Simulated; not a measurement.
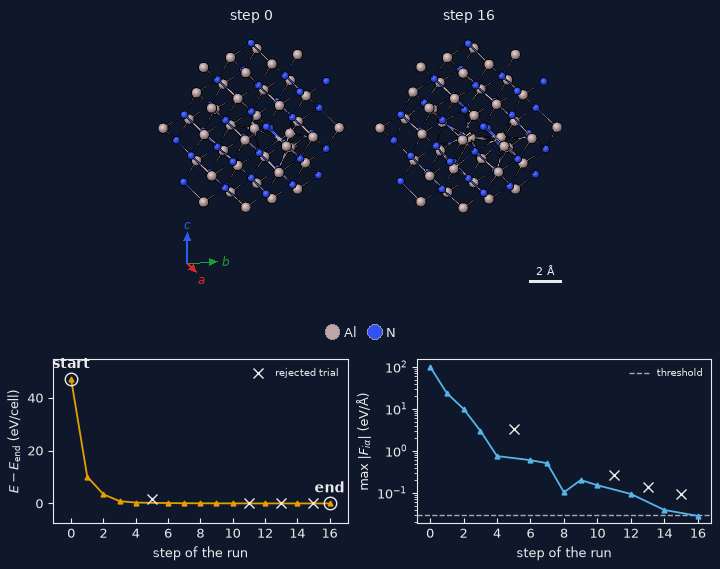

First and last geometry of a relaxation of a defect cell of composition Al33N32, with the history of the run. A ball-and-stick model of the atoms within 5.8 Å of the atom that moves most (axes of the cell of the calculation (origin shifted)), seen slightly off an axis.

Theory: DFT, PBEsol, PAW, plane waves. Settings: plane-wave cutoff 420 eV; k-point mesh 1 × 1 × 1; mesh shifted by (0.25, 0.25, 0.25); collinear spin; atoms relaxed in a fixed cell; force threshold 0.03 eV/Å; at most 80 steps.

> Did the run converge, and what did it change?

It converged. The atom that moves furthest is an Al atom (0.59 Å along −c). By element the largest moves are Al 0.59 Å, N 0.29 Å. The cell doesn't change. Some distances before and after: Al–N 1.098 → 1.806 Å, Al–N 1.103 → 1.776 Å, Al–Al 1.768 → 2.340 Å, Al–Al 1.772 → 2.247 Å. Bond angles that change, for instance: Al–Al–N 91.7° → 65.2°, Al–Al–N 89.0° → 65.3°, Al–N–Al 108.1° → 131.0°. The energy falls by 47.081 eV per cell of the calculation in 12 accepted moves (16 points after the start). The largest force component goes from 100 to 0.028 eV/Å. The line search rejected the trial steps at points 5, 11, 13, 15 of the run, counted from 0. The run took 2.7 min on 8 threads of Intel(R) Xeon(R) Platinum 8259CL CPU @ 2.50GHz, peak memory 1.8 GiB.

```json
{"step": "0", "E − E(0), meV/atom": "0.00", "largest force component, eV/Å": "101.4000", "note": ""}
{"step": "1", "E − E(0), meV/atom": "-569.05", "largest force component, eV/Å": "23.8100", "note": ""}
{"step": "2", "E − E(0), meV/atom": "-671.04", "largest force component, eV/Å": "10.0400", "note": ""}
{"step": "3", "E − E(0), meV/atom": "-711.13", "largest force component, eV/Å": "3.0420", "note": ""}
{"step": "4", "E − E(0), meV/atom": "-719.30", "largest force component, eV/Å": "0.7544", "note": ""}
{"step": "5", "E − E(0), meV/atom": "-697.44", "largest force component, eV/Å": "3.3660", "note": "rejected"}
{"step": "6", "E − E(0), meV/atom": "-722.20", "largest force component, eV/Å": "0.6021", "note": ""}
{"step": "7", "E − E(0), meV/atom": "-723.12", "largest force component, eV/Å": "0.5085", "note": ""}
{"step": "8", "E − E(0), meV/atom": "-723.55", "largest force component, eV/Å": "0.1034", "note": ""}
{"step": "9", "E − E(0), meV/atom": "-723.72", "largest force component, eV/Å": "0.2023", "note": ""}
{"step": "10", "E − E(0), meV/atom": "-723.95", "largest force component, eV/Å": "0.1524", "note": ""}
{"step": "11", "E − E(0), meV/atom": "-723.80", "largest force component, eV/Å": "0.2687", "note": "rejected"}
{"step": "12", "E − E(0), meV/atom": "-724.21", "largest force component, eV/Å": "0.0944", "note": ""}
{"step": "13", "E − E(0), meV/atom": "-724.20", "largest force component, eV/Å": "0.1360", "note": "rejected"}
{"step": "14", "E − E(0), meV/atom": "-724.31", "largest force component, eV/Å": "0.0392", "note": ""}
{"step": "15", "E − E(0), meV/atom": "-724.31", "largest force component, eV/Å": "0.0931", "note": "rejected"}
{"step": "16", "E − E(0), meV/atom": "-724.32", "largest force component, eV/Å": "0.0284", "note": ""}
```
